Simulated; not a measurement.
## Ni: a changed input and its effect

System: Ni (P6/mmm, 3 atoms in the cell).
Method of the first run: DFT, PBEsol, plane waves (420 eV) with PAW, scalar-relativistic, spin-polarised.

Text and figures count atoms from 1; the logs count them from 0 in places.

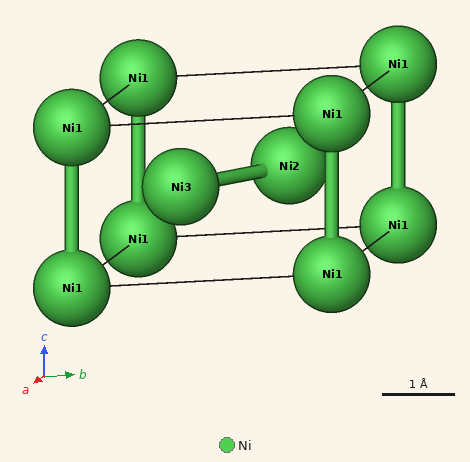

**Figure 1.** The structure as given in the input (ball-and-stick view of the cell of the calculation, seen slightly off an axis; atoms are numbered from 1 in the order of the input).

**Input, the first run**
```yaml
crystal:
  lattice:
    - [3.7639089851, 0.0, 0.0]
    - [-1.8819544926, 3.2596407987, 0.0]
    - [0.0, 0.0, 2.2794089607]
  atoms:
    - { symbol: Ni, position: [1.0, 1.0, 0.0], spin: 0.623 }
    - { symbol: Ni, position: [0.3333333333, 0.6666666667, 0.5], spin: 0.671 }
    - { symbol: Ni, position: [0.6666666667, 0.3333333333, 0.5], spin: 0.671 }
hamiltonian:
  xc: pbesol
  pseudopotentials:
    kind: paw
    paw:
      Ni: "pseudopotentials/Ni.paw"
basis:
  ecutwfc: 420
  fft_grid_basis: typed
kpoints:
  mp_grid: { grid: [10, 10, 15], shift: [0, 0, 0] }
magnetization:
  spin_polarized: true
scf:
  occupations: { method: fermi_dirac, width: 0.05 }
  lower_state_search: "off"
output:
  stress: true
```

Hardware: 2 threads of an x86-64 CPU, shared host.

**Output, shortened to warnings, some set-up lines, iterations and results (the first run)**
```
Warning: [file] the record states the generating functional pbe (its physics header spells it `PBE`), which answers neither for hamiltonian.xc's functional nor for the pbesol family's — results may be inconsistent (PPs are generated against a specific XC)
Basis set: ecut = 420 eV, 547 PW (Γ)
Symmetry: 24 space group operations
k-points: 112 of 1500
Initial density: superposition of atomic densities (chi_scale 0.1, normalization cell)
[...]
SCF iter   1: F=—  HF=-17414.120151 eV  |F-HF|=—  |Δ(HF+E_count)|=         —  Δρ=3.16e-2 (↑1.18e-2 ↓3.16e-2)  dr2=2.38e-1  dr2_m=4.20e-2  M=1.685 μB ∫|m|=1.736 μB  β_m=0.30  …
SCF iter   2: F=—  HF=-17414.115211 eV  |F-HF|=—  |Δ(HF+E_count)|=   4.94e-3  Δρ=3.47e-2 (↑1.71e-2 ↓3.47e-2)  dr2=4.63e-1  dr2_m=3.37e-2  M=1.583 μB ∫|m|=1.657 μB  β_m=0.30  …
SCF iter   3: F=—  HF=-17414.136702 eV  |F-HF|=—  |Δ(HF+E_count)|=   2.15e-2  Δρ=4.28e-2 (↑1.70e-2 ↓4.28e-2)  dr2=7.39e-1  dr2_m=6.67e-2  M=1.671 μB ∫|m|=1.764 μB  β_m=0.30  …
SCF iter   4: F=—  HF=-17414.117740 eV  |F-HF|=—  |Δ(HF+E_count)|=   1.90e-2  Δρ=8.37e-3 (↑5.97e-3 ↓8.37e-3)  dr2=8.87e-3  dr2_m=4.53e-3  M=1.618 μB ∫|m|=1.724 μB  β_m=0.30  …
SCF iter   5: F=—  HF=-17414.134282 eV  |F-HF|=—  |Δ(HF+E_count)|=   1.65e-2  Δρ=4.21e-3 (↑4.21e-3 ↓3.68e-3)  dr2=5.68e-3  dr2_m=2.05e-3  M=1.606 μB ∫|m|=1.723 μB  β_m=0.30  …
[... 12 lines ...]
SCF iter  18: F=—  HF=-17414.138174 eV  |F-HF|=—  |Δ(HF+E_count)|=   6.77e-8  Δρ=8.53e-5 (↑4.67e-5 ↓8.53e-5)  dr2=3.00e-6  dr2_m=2.60e-7  M=1.640 μB ∫|m|=1.800 μB  β_m=0.47  …
SCF iter  19: F=—  HF=-17414.138174 eV  |F-HF|=—  |Δ(HF+E_count)|=   2.81e-7  Δρ=2.72e-5 (↑4.45e-6 ↓2.72e-5)  dr2=2.01e-7  dr2_m=4.53e-8  M=1.640 μB ∫|m|=1.801 μB  β_m=0.74  …
SCF iter  20: F=—  HF=-17414.138174 eV  |F-HF|=—  |Δ(HF+E_count)|=   1.27e-9  Δρ=1.90e-5 (↑4.11e-6 ↓1.90e-5)  dr2=1.22e-7  dr2_m=1.62e-8  M=1.640 μB ∫|m|=1.801 μB  β_m=0.85  …
SCF iter  21: F=-17414.138174 eV  HF=-17414.138174 eV  |F-HF|=3.03e-9  |Δ(HF+E_count)|=   4.36e-9  Δρ=2.83e-6 (↑9.61e-7 ↓2.83e-6)  dr2=3.22e-9  dr2_m=2.78e-10  M=1.640 μB …
SCF 1 converged in 21 iterations: F = -17414.138174 eV  dr2 = 3.22e-9
SCF converged after 21 iterations
Magnetization: 1.6400 μB (27.8200 up, 26.1800 down)
Absolute magnetization: 1.8025 μB (∫|ρ↑−ρ↓|, with the PAW one-centre terms)
Spin contamination: 0.0103 ħ² per cell (⟨S²⟩ above its minimum at these occupations)
Per-site moments (μB) at R_I (Å): [(0.5700282013656532, 0.9402561962887501), (0.572419394130529, 0.8964012196327519), (0.5724193941305289, 0.8964012196327519)]
Free energy (F): -17414.138174 eV
Harris-Foulkes:  -17414.138174 eV  (|F-HF|=3.03e-9)
Internal energy: -17414.094100 eV  (E = F + TS)
E sigma→0 (E₀):  -17414.116137 eV
Entropy (-TS):   -0.044074 eV (-14.691 meV/atom)
Fermi energy:    21.786429 eV
--- Per-component energies (eV) ---
  E_band       = -671.213710
  E_kinetic    = 858.757727
  E_local      = -9565.830916  (includes V_loc(G=0)·N_el)
  E_nonlocal   = 1908.222251
  E_hartree    = 4013.275186
  E_xc         = -258.425760
  E_vxc        = -334.624526  (∫ρ·V_xc dr)
  E_paw        = -4781.847418  (= ΣΔE_a)
  E_vpaw       = -1564.290476  (= ΣTr[D̂ρ^β])
  E_aug_tail   = 0.001434  (compensation charges beyond the density's cutoff)
  E_ewald      = -9588.838471
  E_core_change = 0.591867  (= ΣΔE_core)
  E_smearing   = -0.044074  (= −TS)
  E_closure    = -0.000000  (closes the sum)
  Σ components = -17414.138174   (vs F -17414.138174, Δ=0.00e0)
--- Stress (GPa, compression-positive) ---
       38.598100       0.000000      -0.000000
        0.000000      38.598100      -0.000000
       -0.000000      -0.000000      36.347648
  P = ⅓ Tr σ = 37.8479 GPa (378.479 kbar)
```

For the second run the input was changed thus:
```diff
-    - [3.7639089851, 0.0, 0.0]
-    - [-1.8819544926, 3.2596407987, 0.0]
-    - [0.0, 0.0, 2.2794089607]
+    - [4.0298245752, 0.0, 0.0]
+    - [-2.0149122876, 3.4899304549, 0.0]
+    - [0.0, 0.0, 2.4404464303]
```

How does the second run compare with the first run?

With the same functional and potentials, the second run lies 92.7 meV per atom lower. The net moment of the cell goes from 1.64 to 1.95 μB. The pressure goes from 37.85 to −14.01 GPa. The volume per atom goes from 9.32 to 11.44 Å³. The SCF takes 22 iterations against 21. The plane waves at Γ go from 547 to 669.

**Output, shortened to warnings, some set-up lines, iterations and results (the second run)**
```
Warning: [file] the record states the generating functional pbe (its physics header spells it `PBE`), which answers neither for hamiltonian.xc's functional nor for the pbesol family's — results may be inconsistent (PPs are generated against a specific XC)
Basis set: ecut = 420 eV, 669 PW (Γ)
Symmetry: 24 space group operations
k-points: 112 of 1500
Initial density: superposition of atomic densities (chi_scale 0.1, normalization cell)
[...]
SCF iter   1: F=—  HF=-17414.376569 eV  |F-HF|=—  |Δ(HF+E_count)|=         —  Δρ=2.49e-2 (↑2.49e-2 ↓2.18e-2)  dr2=2.30e-1  dr2_m=6.28e-2  M=1.834 μB ∫|m|=1.905 μB  β_m=1.00  …
SCF iter   2: F=—  HF=-17414.397819 eV  |F-HF|=—  |Δ(HF+E_count)|=   2.12e-2  Δρ=3.59e-2 (↑1.42e-2 ↓3.59e-2)  dr2=4.95e-1  dr2_m=7.12e-2  M=1.807 μB ∫|m|=1.971 μB  β_m=0.30  …
SCF iter   3: F=—  HF=-17414.544852 eV  |F-HF|=—  |Δ(HF+E_count)|=   1.47e-1  Δρ=1.01e-1 (↑2.68e-2 ↓1.01e-1)  dr2=4.96e0  dr2_m=4.61e-1  M=1.890 μB ∫|m|=2.072 μB  β_m=0.30  …
SCF iter   4: F=—  HF=-17414.405596 eV  |F-HF|=—  |Δ(HF+E_count)|=   1.39e-1  Δρ=1.09e-2 (↑1.09e-2 ↓4.63e-3)  dr2=2.13e-2  dr2_m=1.53e-2  M=1.864 μB ∫|m|=2.053 μB  β_m=0.30  …
SCF iter   5: F=—  HF=-17414.408142 eV  |F-HF|=—  |Δ(HF+E_count)|=   2.55e-3  Δρ=1.67e-2 (↑5.11e-3 ↓1.67e-2)  dr2=4.45e-2  dr2_m=3.47e-2  M=1.872 μB ∫|m|=2.069 μB  β_m=0.30  …
[... 13 lines ...]
SCF iter  19: F=—  HF=-17414.416346 eV  |F-HF|=—  |Δ(HF+E_count)|=   9.58e-8  Δρ=3.28e-5 (↑1.52e-5 ↓3.28e-5)  dr2=4.78e-7  dr2_m=5.42e-8  M=1.948 μB ∫|m|=2.192 μB  β_m=0.79  …
SCF iter  20: F=-17414.416346 eV  HF=-17414.416346 eV  |F-HF|=9.05e-8  |Δ(HF+E_count)|=   3.73e-8  Δρ=1.58e-5 (↑2.79e-6 ↓1.58e-5)  dr2=9.65e-8  dr2_m=1.48e-8  M=1.948 μB …
SCF iter  21: F=—  HF=-17414.416346 eV  |F-HF|=—  |Δ(HF+E_count)|=   2.47e-9  Δρ=1.77e-5 (↑4.51e-6 ↓1.77e-5)  dr2=1.44e-7  dr2_m=1.38e-8  M=1.948 μB ∫|m|=2.192 μB  β_m=0.59  …
SCF iter  22: F=-17414.416346 eV  HF=-17414.416346 eV  |F-HF|=2.09e-9  |Δ(HF+E_count)|=   4.96e-9  Δρ=2.16e-6 (↑8.99e-7 ↓2.16e-6)  dr2=2.12e-9  dr2_m=1.42e-10  M=1.948 μB …
SCF 1 converged in 22 iterations: F = -17414.416346 eV  dr2 = 2.12e-9
SCF converged after 22 iterations
Magnetization: 1.9479 μB (27.9739 up, 26.0261 down)
Absolute magnetization: 2.1945 μB (∫|ρ↑−ρ↓|, with the PAW one-centre terms)
Spin contamination: 0.0210 ħ² per cell (⟨S²⟩ above its minimum at these occupations)
Per-site moments (μB) at R_I (Å): [(0.6581154372874022, 1.00668415249875), (0.7025955655436794, 0.9597308750999799), (0.7025955655436791, 0.9597308750999799)]
Free energy (F): -17414.416346 eV
Harris-Foulkes:  -17414.416346 eV  (|F-HF|=2.09e-9)
Internal energy: -17414.362005 eV  (E = F + TS)
E sigma→0 (E₀):  -17414.389175 eV
Entropy (-TS):   -0.054341 eV (-18.114 meV/atom)
Fermi energy:    16.875939 eV
--- Per-component energies (eV) ---
  E_band       = -911.838109
  E_kinetic    = 844.807811
  E_local      = -10585.388723  (includes V_loc(G=0)·N_el)
  E_nonlocal   = 1911.946874
  E_hartree    = 4407.573479
  E_xc         = -251.568386
  E_vxc        = -325.503260  (∫ρ·V_xc dr)
  E_paw        = -4786.225583  (= ΣΔE_a)
  E_vpaw       = -1572.849311  (= ΣTr[D̂ρ^β])
  E_aug_tail   = 0.001500  (compensation charges beyond the density's cutoff)
  E_ewald      = -8956.100843
  E_core_change = 0.591867  (= ΣΔE_core)
  E_smearing   = -0.054341  (= −TS)
  E_closure    = -0.000000  (closes the sum)
  Σ components = -17414.416346   (vs F -17414.416346, Δ=0.00e0)
--- Stress (GPa, compression-positive) ---
      -14.238256      -0.000000       0.000000
       -0.000000     -14.238256       0.000000
        0.000000       0.000000     -13.566497
  P = ⅓ Tr σ = -14.0143 GPa (-140.143 kbar)
```

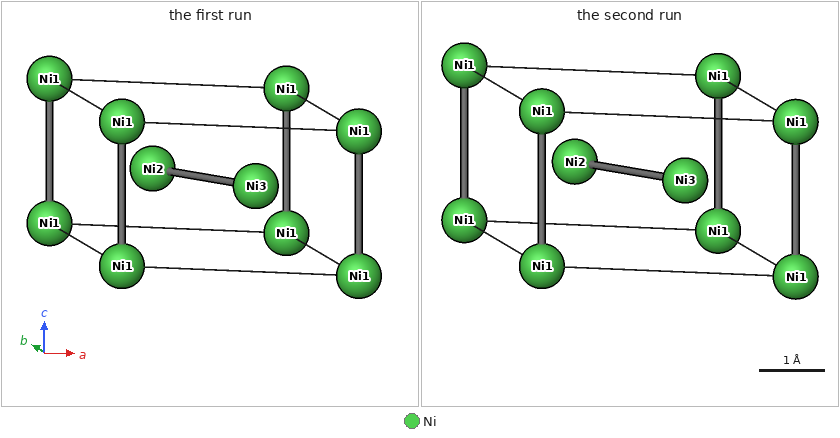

**Figure 2.** The two input geometries at one scale (ball-and-stick view of the cell of the calculation, seen slightly off an axis). No atom moves by more than 0.005 Å relative to the cell. The drawn cell changes as follows: a = b 3.764 → 4.030 Å (+7.1 %), c 2.279 → 2.440 Å (+7.1 %); the volume changes by +22.7 %. Among the contacts that change: Ni1–Ni1 2.279 → 2.440 Å, Ni2–Ni3 2.173 → 2.327 Å.

**The two runs side by side**

| quantity | the first run | the second run |
| --- | --- | --- |
| outcome | converged | converged |
| free energy per atom (eV) | −5804.7127 | −5804.8054 |
| energy per atom, smearing taken to zero (eV) | −5804.7054 | −5804.7964 |
| net moment of the cell (μB) | 1.64 | 1.95 |
| absolute moment of the cell (μB) | 1.80 | 2.19 |
| pressure (GPa) | 37.85 | −14.01 |
| volume per atom (Å³) | 9.32 | 11.44 |
| SCF iterations | 21 | 22 |
| irreducible k-points | 112 | 112 |
| plane waves at Γ | 547 | 669 |
| wall time (shared host) | 7.3 s | 11 s |

For both runs: Warnings: the PAW datasets were made with another functional. For the first run: The cell is under a pressure of 38 GPa at this level, so it is not at its volume of zero pressure. For the second run: The cell is under a tension of 14.0 GPa at this level, so it is not at its volume of zero pressure.
